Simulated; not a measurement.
Run report: Si, single-point calculation

System: Si (4 atoms in the cell).
Method: DFT, PBE, plane waves, PAW, no spin polarisation.

The structure was made by a generator, so it may or may not be a known phase. Figures and captions count atoms from 1; the log counts them from 0 in places.

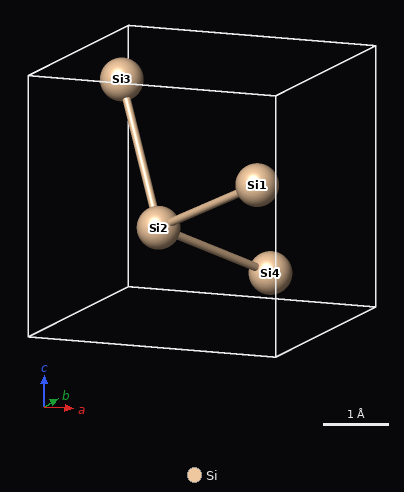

The structure (ball-and-stick view of the cell of the calculation, seen slightly off an axis; atoms are numbered from 1 in the order of the input). Near neighbours in the crystal (not all of them lie inside the picture): Si has 6 Si at 2.52 Å.

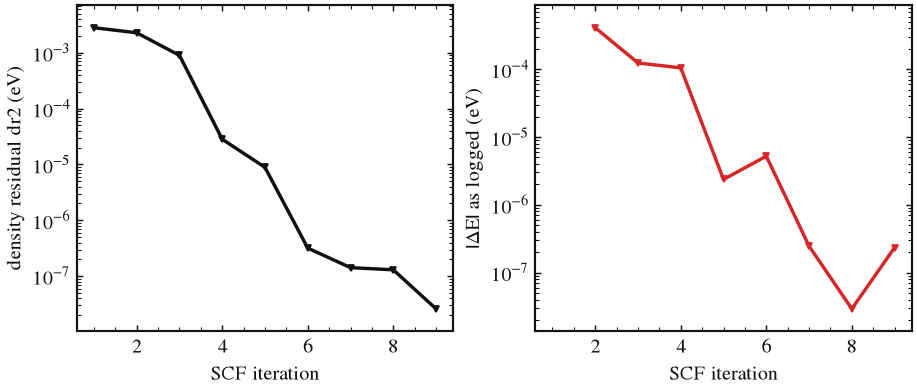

Convergence of the self-consistent field: density residual dr2 and size of the energy change against the SCF iteration. The residual falls at every step.

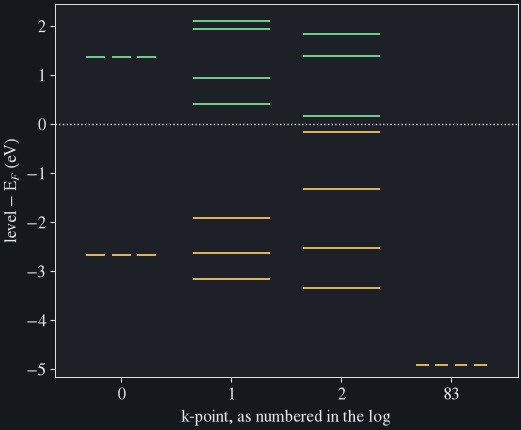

Kohn–Sham levels near the Fermi level (dotted) at the few k-points that the log prints; levels within 0.02 eV of each other stand side by side. The system is metallic on the full mesh.

The input that produced these results follows, with the program's output.

## Input file
```yaml
crystal:
  lattice:
    - [4.1104171421, 0.0, 0.0]
    - [0.0, 4.1104171421, 0.0]
    - [0.0, 0.0, 4.1104171421]
  atoms:
    - { symbol: Si, position: [0.875, 0.125, 0.625] }
    - { symbol: Si, position: [0.375, 0.375, 0.375] }
    - { symbol: Si, position: [0.125, 0.625, 0.875] }
    - { symbol: Si, position: [0.625, 0.875, 0.125] }
basis:
  ecutwfc: 420
kpoints:
  mp_grid: { grid: [12, 12, 12] }
hamiltonian:
  xc: pbe
scf:
  occupations: { method: fermi_dirac, width: 0.001 }
  mixing: { algorithm: broyden, beta: 0.05, ndim: 2 }
output:
  forces: true
  eigenvalues: true
  stress: true
```

Command:
```bash
dft run input.yaml --threads 1 --pin off --max-ram 2048MiB --backend cpu --events-out ev --progress --plain --runs-dir out
```

## Output
```
Engine: dft, x86_64-unknown-linux-gnu
Pseudopotentials: kind: paw
Pseudopotential: Si, paw, valence charge 4, recommended cutoff 420 eV (normal), Si.paw
Functional definition: PBE
  parameter kappa = 0.804
  parameter beta = 0.06672455060314922
  exchange = pbe_x(kappa = kappa, mu = beta*pi^2/3)
  correlation = pbe_c(beta = beta)
Crystal: 4 atoms, lattice volume = 69.448 Å³
Basis set: ecut = 420 eV, 1357 PW (Γ), exchange–correlation on 60×60×60 points (8 copies of the dense FFT grid, shifted against one another)
Bands: 12, of which v1, the nominal top of the filled ones, is band 8 counted from 1 (7 counted from 0)
Symmetry: 24 space group operations
Space group: P4132 (ITA 213), of the structure as read, at distance tolerance 4.1e-5 Å
k-points: 84 of 1728 (time reversal used)
Non-local potential: Si, projectors of the file, l = 0: 2, l = 1: 2, l = 2: 2
PAW form: soft (Blöchl's): semilocal exchange-correlation on the pseudo side does not see the compensation charge
PAW one-centre angular grid: Si, 110 points (default); XC on 64 Gauss nodes
Initial density: superposition of atomic densities (neutral atoms: chi_scale 0, normalization atom), corrected by the library's trained network
Initial wavefunctions: pseudopotential atomic-orbital guess
Functional: x = pbe(κ = 0.804, μ = 0.2195149727645171), c = pbe(β = 0.06672455060314922)
SCF iter   1: F=—  HF=-2541.448059 eV  |F-HF|=—  |Δ(HF+E_count)|=         —  Δρ=2.27e-3  dr2=2.81e-3  ethr=1.77e-3  ⟨swp⟩=6.2  Hψ=7389  notcnv=0
preconditioner: auto → Resta (q_TF=auto, 2.136 Å⁻¹)  ε∞=6.6  [insulator: Δε(μ)=0.014 eV  Ē_g=7.550 eV  σ=0.001 eV  W_gap=0.83  n_scr=6 (ndim 2)  ℏωp=17.8 eV  f_vac=0.000  D(μ)=0.96/eV (n_scr^D=6)  ε∞_Penn≈6.6]
SCF iter   2: F=—  HF=-2541.448470 eV  |F-HF|=—  |Δ(HF+E_count)|=   4.11e-4  Δρ=2.08e-3  dr2=2.28e-3  ethr=1.76e-5  ⟨swp⟩=2.0  Hψ=2302  notcnv=0  defer=1  κ⁻¹=1.0e0(r=1)
SCF iter   3: F=—  HF=-2541.448594 eV  |F-HF|=—  |Δ(HF+E_count)|=   1.24e-4  Δρ=1.30e-3  dr2=8.98e-4  ethr=1.42e-5  ⟨swp⟩=1.0  Hψ=1006  notcnv=0  defer=1  κ⁻¹=9.4e-3(r=2)
SCF iter   4: F=—  HF=-2541.448699 eV  |F-HF|=—  |Δ(HF+E_count)|=   1.05e-4  Δρ=2.49e-4  dr2=2.83e-5  ethr=5.61e-6  ⟨swp⟩=2.1  Hψ=2012  notcnv=0  defer=2  κ⁻¹=1.6e-5(r=2)
SCF iter   5: F=—  HF=-2541.448697 eV  |F-HF|=—  |Δ(HF+E_count)|=   2.37e-6  Δρ=1.34e-4  dr2=8.86e-6  ethr=1.77e-7  ⟨swp⟩=3.0  Hψ=2010  notcnv=0  defer=2  κ⁻¹=1.4e-4(r=2)
SCF iter   6: F=—  HF=-2541.448702 eV  |F-HF|=—  |Δ(HF+E_count)|=   5.23e-6  Δρ=2.81e-5  dr2=3.18e-7  ethr=5.54e-8  ⟨swp⟩=2.3  Hψ=1972  notcnv=0  defer=2  κ⁻¹=4.9e-1(r=2)
SCF iter   7: F=—  HF=-2541.448702 eV  |F-HF|=—  |Δ(HF+E_count)|=   2.46e-7  Δρ=1.94e-5  dr2=1.42e-7  ethr=6.25e-10  ⟨swp⟩=4.1  Hψ=3385  notcnv=0  κ⁻¹=1.1e-2(r=2)
SCF iter   8: F=—  HF=-2541.448702 eV  |F-HF|=—  |Δ(HF+E_count)|=   2.92e-8  Δρ=1.86e-5  dr2=1.30e-7  ethr=6.25e-10  ⟨swp⟩=2.9  Hψ=2278  notcnv=0  κ⁻¹=1.8e-3(r=2)
SCF iter   9: F=-2541.448701 eV  HF=-2541.448701 eV  |F-HF|=1.25e-8  |Δ(HF+E_count)|=   2.34e-7  Δρ=8.40e-6  dr2=2.60e-8  ethr=6.25e-10  ⟨swp⟩=2.9  Hψ=3694  notcnv=0
SCF 1 converged in 9 iterations: F = -2541.448701 eV  dr2 = 2.60e-8
  greatest PAW one-centre occupation: 0.661 electrons in one spin orbital (limit 2), on the Si atom at site 3 (counted from 0), in its partial waves of l = 0
SCF converged after 9 iterations
Stability not checked: this state was not tested for a lower state beside it, because the mixer in use, unlike msr1, does not test its closes by its own steps (another_mixer; see scf.mixing.algorithm and scf.lower_state_search)
Free energy (F): -2541.448701 eV
Harris-Foulkes:  -2541.448701 eV  (|F-HF|=1.25e-8)
Internal energy: -2541.448698 eV  (E = F + TS)
E sigma→0 (E₀):  -2541.448700 eV
Entropy (-TS):   -0.000003 eV (-0.001 meV/atom)
Fermi energy:    8.119608 eV
--- Per-component energies (eV) ---
  E_band       = 43.395541
  E_kinetic    = 160.358112
  E_local      = -50.835215  (includes V_loc(G=0)·N_el)
  E_nonlocal   = 102.843715
  E_hartree    = 13.562511
  E_xc         = -221.252157
  E_vxc        = -187.607753  (∫ρ·V_xc dr)
  E_paw        = -2049.587542  (= ΣΔE_a)
  E_vpaw       = -8.488204  (= ΣTr[D̂ρ^β])
  E_aug_tail   = 0.000029  (compensation charges beyond the density's cutoff)
  E_ewald      = -496.538153
  E_smearing   = -0.000003  (= −TS)
  E_closure    = 0.000000  (closes the sum)
  Σ components = -2541.448701   (vs F -2541.448701, Δ=0.00e0)
--- Forces (eV/Å), atoms counted from 1 ---
  atom   1  Si     0.00000000    -0.00000000     0.00000000
  atom   2  Si     0.00000000     0.00000000    -0.00000000
  atom   3  Si     0.00000000     0.00000000     0.00000000
  atom   4  Si     0.00000000    -0.00000000    -0.00000000
  max |Σ_I F_I| component: 1.20e-16 eV/Å
--- Stress (GPa, compression-positive) ---
        0.022071      -0.000000      -0.000000
        0.000000       0.022071      -0.000000
       -0.000000      -0.000000       0.022071
  P = ⅓ Tr σ = 0.0221 GPa (0.221 kbar)
--- Band table (eV; the first three rows and the last of 84) ---
  k-point 0: bands = ["-4.9896", "1.7361", "1.7361", "1.7361", "5.4441", "5.4441", "5.4441", "9.4758", "9.4758", "9.4758", "10.6244", "10.6244"]
  k-point 1: bands = ["-4.9333", "0.9970", "1.7919", "2.3435", "4.9671", "5.4815", "6.1932", "8.5227", "9.0521", "10.0653", "10.2220", "10.9366"]
  k-point 2: bands = ["-4.7648", "0.1611", "1.9590", "2.8540", "4.7704", "5.5870", "6.7895", "7.9546", "8.2763", "9.5083", "9.9613", "11.4135"]
  k-point 83: bands = ["-0.1299", "-0.1299", "-0.1299", "-0.1299", "3.1943", "3.1943", "3.1943", "3.1943", "14.7032", "14.7032", "14.7032", "14.7032"]
```

## Results in brief

```json
{"quantity": "outcome", "value": "converged"}
{"quantity": "space group (tolerance 0.01 Å)", "value": "P4₁32 (213)"}
{"quantity": "electrons treated", "value": "16"}
{"quantity": "free energy", "value": "−2541.4487 eV"}
{"quantity": "Fermi energy", "value": "8.120 eV"}
{"quantity": "gap on the k-point mesh", "value": "none (metallic)"}
{"quantity": "pressure", "value": "0.02 GPa"}
{"quantity": "largest force (length of the vector)", "value": "under 0.001 eV/Å"}
{"quantity": "hardware", "value": "1 thread of AMD EPYC (Zen 3), 64 GiB of memory available, shared host"}
{"quantity": "wall time", "value": "9 s"}
{"quantity": "peak memory", "value": "0.42 GiB"}
```

## Notes

Settings noted for this run: scf.mixing.algorithm set to broyden; scf.mixing.beta set to 0.05; scf.mixing.ndim set to 2; scf.occupations.method set to fermi_dirac (from gaussian); scf.occupations.width set to 0.001 (from 0.1).
